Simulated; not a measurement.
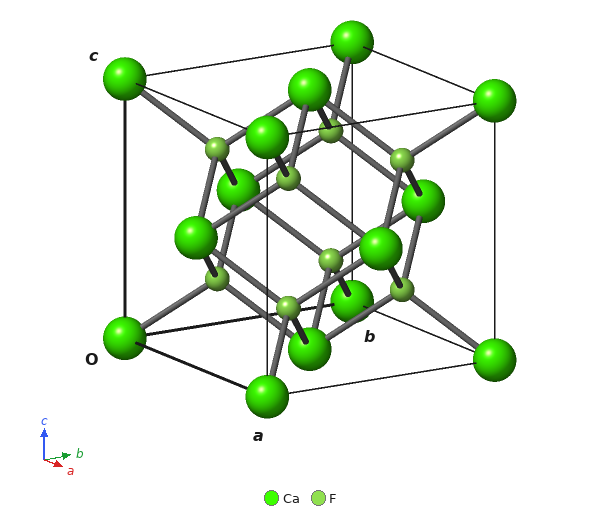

For CaF2, the input geometry of an electronic-structure calculation (not necessarily at equilibrium); the starting structure was generated, so it need not be a known form of this composition: one unit cell is drawn above. All values are computed from the atomic coordinates in the standard setting (tolerance 0.002 Å).

```yaml
crystal:
  lattice:
    - [5.43919, 0.00000, 0.00000]
    - [0.00000, 5.43919, 0.00000]
    - [0.00000, 0.00000, 5.43919]
  atoms:
    - { symbol: Ca, position: [0.00000, 0.00000, 0.00000] }
    - { symbol: F, position: [0.25000, 0.75000, 0.75000] }
    - { symbol: F, position: [0.25000, 0.25000, 0.75000] }
    - { symbol: Ca, position: [0.00000, 0.50000, 0.50000] }
    - { symbol: F, position: [0.25000, 0.25000, 0.25000] }
    - { symbol: F, position: [0.25000, 0.75000, 0.25000] }
    - { symbol: Ca, position: [0.50000, 0.00000, 0.50000] }
    - { symbol: F, position: [0.75000, 0.75000, 0.25000] }
    - { symbol: F, position: [0.75000, 0.25000, 0.25000] }
    - { symbol: Ca, position: [0.50000, 0.50000, 0.00000] }
    - { symbol: F, position: [0.75000, 0.25000, 0.75000] }
    - { symbol: F, position: [0.75000, 0.75000, 0.75000] }
```

What is its point group?

Answer. m-3m (Oh), order 48, cubic system: three fourfold axes, four threefold axes, six twofold axes, nine mirror planes, an inversion centre.

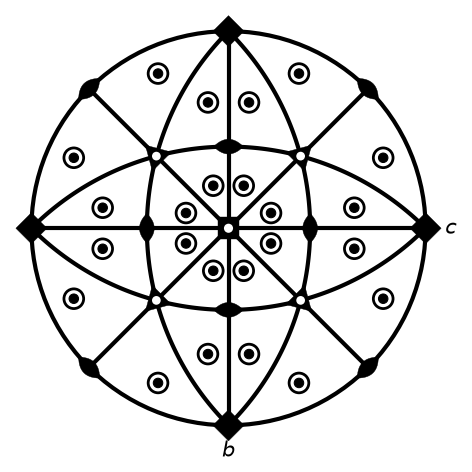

Stereographic projection: filled dots lie in the upper hemisphere, open rings in the lower; heavy lines are mirror planes (a heavy rim: a mirror in the plane of the page); lens, triangle, square and hexagon are 2-, 3-, 4- and 6-fold axes, a lens in an open square is −4, a triangle in an open hexagon −6; thin dashed diameters join the ends of axes that lie in the page; a small open circle marks inversion. The poles are one general form. The a axis points at the viewer.

What does this class allow?

Answer. Class m-3m is centrosymmetric, so neither piezoelectric nor pyroelectric; it is not chiral. Its Laue class is m-3m.

Time and hardware: the PBE single point behind this (3 atoms in its input) took 2.5 s (wall time) on 2 threads (processor not recorded). Command: `dft run input.yaml --threads 2 --pin off --max-ram 2211MiB --backend cpu --events-out ev --progress --plain --runs-dir out`. The program was a development build.
